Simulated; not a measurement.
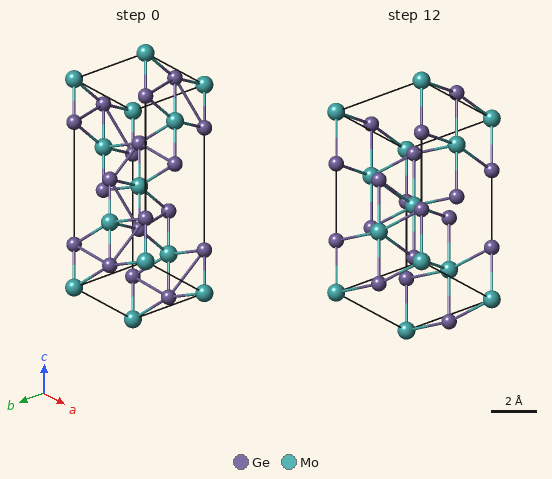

The structure of a crystal of Ge2Mo (built on the anatase_141 type) (coarse preliminary run) before (left) and after (right) a relaxation, at one scale.

A ball-and-stick model of the conventional cell (2 times the calculation's cell), seen from a free direction. Lengths and directions refer to the drawn axes.

Case: anatase type (I4_1/amd, No. 141).

Theory: DFT PBE, scalar-relativistic, plane waves, PAW.

The input:
```yaml
crystal:
  lattice:
    - [-2.0941343252, 2.0941343252, 5.2638293182]
    - [2.0941343252, -2.0941343252, 5.2638293182]
    - [2.0941343252, 2.0941343252, -5.2638293182]
  atoms:
    - { symbol: Ge, position: [0.2066, 0.2066, 0.0] }
    - { symbol: Ge, position: [0.9566, 0.4566, 0.5] }
    - { symbol: Ge, position: [0.5434, 0.0434, 0.5] }
    - { symbol: Ge, position: [0.7934, 0.7934, 0.0] }
    - { symbol: Mo, position: [0.0, 0.0, 0.0] }
    - { symbol: Mo, position: [0.75, 0.25, 0.5] }
basis:
  ecutwfc: 420
kpoints:
  mp_grid: { grid: [6, 6, 6] }
hamiltonian:
  xc: pbe
scf:
  occupations: { method: gaussian, width: 0.1 }
  lower_state_search: "off"
output:
  forces: true
  stress: true
  eigenvalues: true
relax:
  adjacent_minimum: "off"
  f_tol: 0.04
  max_steps: 70
  cell: { stress_tol: 0.4 }
```

Launched with:
```bash
dft run input.yaml --threads 1 --pin off --max-ram 2560MiB --backend cpu --events-out ev --progress --plain --runs-dir out
```

**What changed between the two?**

The largest moves relative to the cell, 0.73 Å, are those of Ge1, Ge2, Ge3 and Ge4. Ge1 goes along +c. Mo stays in place. The drawn cell changes as follows: a = b 4.188 → 5.000 Å (+19.4 %), c 10.528 → 9.133 Å (−13.2 %); the volume changes by +23.6 %. Some distances before and after: Ge1–Ge3 2.709 → 3.873 Å, Ge1–Mo5 2.175 → 2.621 Å, Ge1–Mo6 2.143 → 2.523 Å. Among the angles between lasting bonds that change: Ge1–Mo5–Ge2 102.3° → 82.3°, Ge1–Mo5–Ge3 77.7° → 97.7°, Mo5–Ge4–Mo6 102.3° → 82.3°. The space group stays I4_1/amd (No. 141). Over 10 accepted moves (12 points after the start) the energy falls by 2213 meV per atom. The largest force component goes from 3.9 to 0.0033 eV/Å. Pressure: 98.81 GPa at the start and −0.03 GPa at the end. At 2 points the geometry stayed and the basis and grid were re-selected for the new cell (energy shift of 28.8 meV per atom at most each time).

Timing: the PBE cell relaxation behind this (6 atoms in its input) took 2.2 min of wall time on one thread of Arm Neoverse V1, with a peak memory of 0.46 GiB. The host was shared, so the time is rough. The program was a development build.
